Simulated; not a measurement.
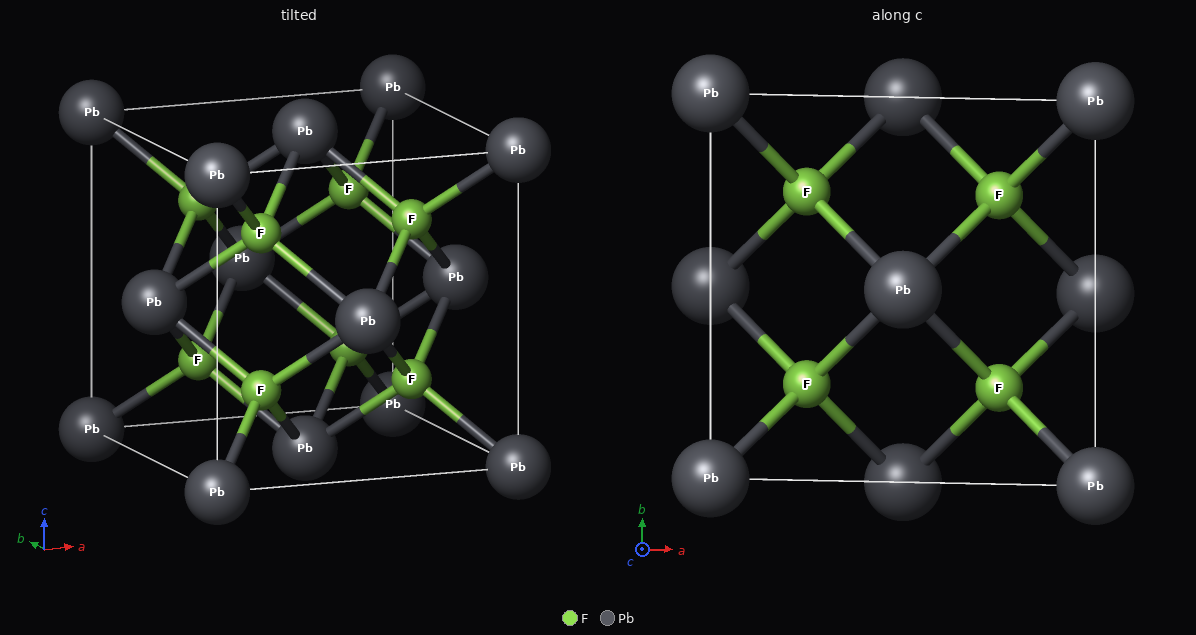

This ball-and-stick model is shown slightly off an axis and along the c axis. One drawn cell (a repeat of the simulation cell) is framed, with atoms on its boundary repeated.

PbF$_{2}$, a = 5.921 Å, b = 5.921 Å, c = 5.921 Å, α = 90.00°, β = 90.00°, γ = 91.13°. Strictly the space group is Immm (No. 71, within 0.01 Å). It is a distorted form of a face-centred cubic structure, space group Fm-3m (No. 225) within 0.25 Å: fluorite (CaF₂ type). The structure was taken from a structure type filled with these elements by a generator (whether the compound takes this form wasn't checked). The cell was then strained or its atoms displaced on purpose. An electronic-structure calculation with the program was run on it.

This one geometry was computed with an electronic-structure code (DFT, plane waves, PAW) at three levels of theory: r2SCAN, HSE06 and PBE. It was relaxed with r2SCAN and then strained.

Question: Which level gives the highest pressure at this volume, and what does that say about its equilibrium volume?

Answer: Highest: PBE (3.0 GPa), which points to the largest equilibrium volume. Lowest, with the smallest volume: r2SCAN (0.0 GPa). Levels within 0.5 GPa of each other can't be told apart.

Question: How does the band gap change with the level of theory?

Answer: PBE: a gap of 4.42 eV, indirect; r2SCAN: a gap of 4.93 eV, indirect; HSE06: a gap of 5.72 eV, indirect.

Question: Collect the results in a table.

Answer:
| level | cutoff (eV) | k-mesh of the run's cell | gap (eV) | pressure (GPa) |
| --- | --- | --- | --- | --- |
| r2SCAN | 500 | 8×8×8 | 4.93 | 0.0 |
| HSE06 | 420 | 6×6×6 | 5.72 | 1.2 |
| PBE | 420 | 8×8×8 | 4.42 | 3.0 |

Gaps are taken on the k-mesh, the band path or extra points of each run.

Wall times with 3 atoms in the input: PBE single point, 3 s; r2SCAN single point, 7.6 s; HSE06 single point, 1.7 min. They ran on 4 threads of Arm Neoverse N1. Launch command: `dft run input.yaml --threads 4 --pin off --max-ram 3686MiB --backend cpu --events-out ev --progress --plain --runs-dir out`. Each time covers all that its run computed. The hosts were shared, and the program was a development build.
